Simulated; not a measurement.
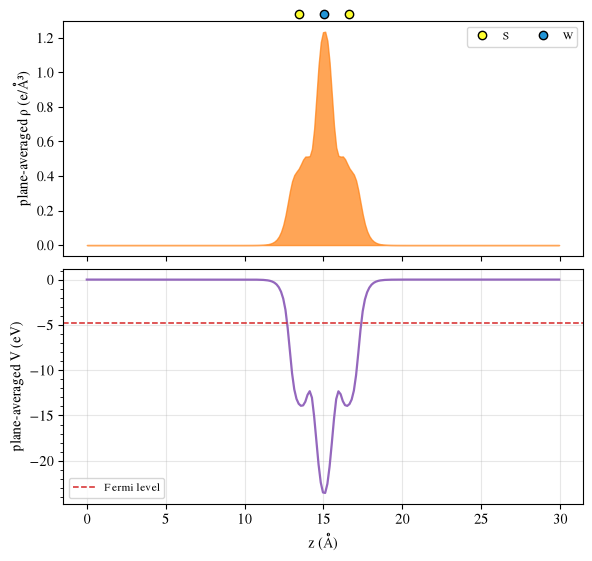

Figure. WS2. Plane average of the electrostatic potential (local pseudopotential plus Hartree) felt by an electron and of the valence pseudo-density across the slab. Circles mark the heights of the atoms.

All numbers below come from an electronic-structure code, DFT r2SCAN, spin-orbit coupling, plane waves, PAW.

```xyz
3
Lattice="3.1530 0.0000 0.0000 -1.5765 2.7306 0.0000 0.0000 0.0000 30.0800" Properties=species:S:1:pos:R:3 pbc="T T T"
S     1.5765    0.9102    8.9867
W     0.0000    1.8204   10.5701
S     1.5765    0.9102   12.1535
```

> How far above the Fermi level of the calculation is the vacuum level?

4.8 eV. The slab has a gap, so where the Fermi level lies in it, or at its edge, is a convention, and this isn't a work function in the metallic sense.

> What are the slab's thickness and the vacuum gap?

The outermost nuclei are 3.2 Å apart, in 3 atomic planes; the rest of the cell's height, 26.9 Å, is vacuum.

Timing: the r2SCAN single point with spin-orbit coupling behind this (3 atoms in its input) needed 13 s on 8 threads of AMD EPYC 9R45 (Zen 5), with a peak memory of 2.6 GiB. The host was shared with other jobs. The program was a development build.
